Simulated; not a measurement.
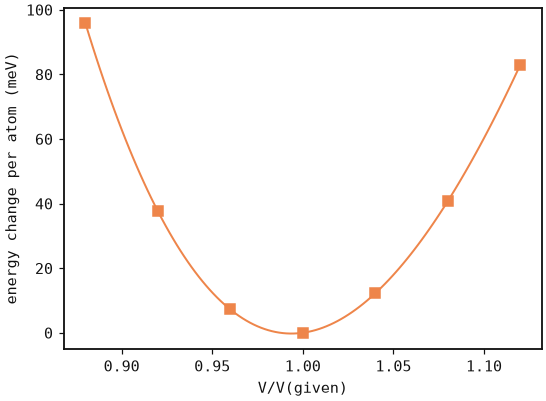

The picture above shows the energy change per atom against V/V(given) for Zr, space group Im-3m (No. 229).

The given structure:
```cif
data_structure
_symmetry_space_group_name_H-M 'P 1'
_symmetry_Int_Tables_number 1
_cell_length_a 3.1360
_cell_length_b 3.1360
_cell_length_c 3.1360
_cell_angle_alpha 109.471
_cell_angle_beta 109.471
_cell_angle_gamma 109.471
_cell_volume 23.74
loop_
_atom_site_label
_atom_site_type_symbol
_atom_site_fract_x
_atom_site_fract_y
_atom_site_fract_z
_atom_site_occupancy
Zr1 Zr 0.00000 0.00000 0.00000 1
```

Calculation: plane-wave DFT, scalar-relativistic PAW made under PBE with cores redone for the functional, no dispersion; the given relaxed cell is scaled uniformly, energy at zero smearing counts from the unscaled cell, pressure at the given Fermi-Dirac smearing is positive in compression. Level: BLYP, no spin polarisation.

wave cutoff 420 eV; smearing width 0.1 eV; k mesh 14×14×14.

V(given) is 23.74 Å³/atom.

### How stiff is the solid, and where is its volume at rest?

A third-order Birch–Murnaghan fit gives V0 = 23.59 Å³/atom, B0 = 83.5 GPa and B′ = 3.4.

Run times: 7 timed runs behind this (BLYP equation of state) needed 0.91 to 1.4 s of wall time each (median 1.2 s), on 2 threads of Arm Neoverse V1. The hosts were shared, so the times are rough. The program was a development build.
